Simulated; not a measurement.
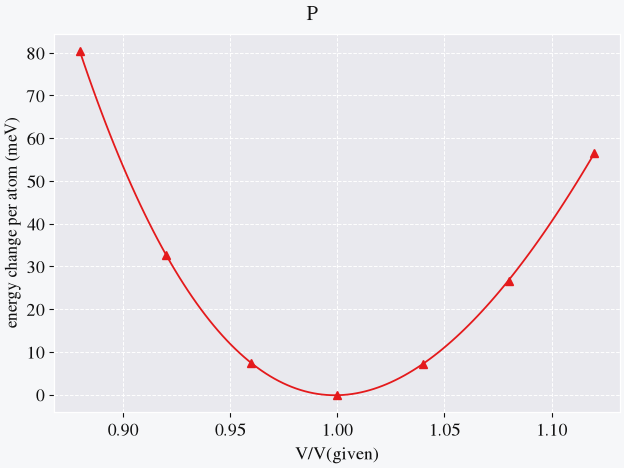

The picture above shows the energy change per atom against V/V(given) for P, space group Im-3m (No. 229).

Structure:
```xyz
1
Lattice="-1.5034 1.5034 1.5034 1.5034 -1.5034 1.5034 1.5034 1.5034 -1.5034" Properties=species:S:1:pos:R:3 pbc="T T T"
P     0.0000    0.0000    0.0000
```

Method: plane-wave DFT, scalar-relativistic PAW made under PBE with cores redone for the functional, no dispersion; the given relaxed cell is scaled uniformly, energy at zero smearing counts from the unscaled cell, pressure at the given Fermi-Dirac smearing is positive in compression. Level: LDA, no spin polarisation.

- wave cutoff: 420 eV
- smearing width: 0.1 eV
- k mesh: 16×16×16

V(given) is 13.59 Å³/atom.

From this curve and the settings, what does the calculation give for the pressure at the same points?

The pressure falls from 18.02 GPa at V/V(given) 0.88 to −10.13 GPa at 1.12, and changes sign near 1.00.

```csv
V/V(given),pressure (GPa)
0.88,18.02
0.92,10.62
0.96,4.68
1.00,-0.09
1.04,-4.05
1.08,-7.37
1.12,-10.13
```

Cost: 7 timed runs behind this needed 0.69 to 1.2 s of wall time each (median 1 s), on 2 threads (processor not recorded). The program was a development build.
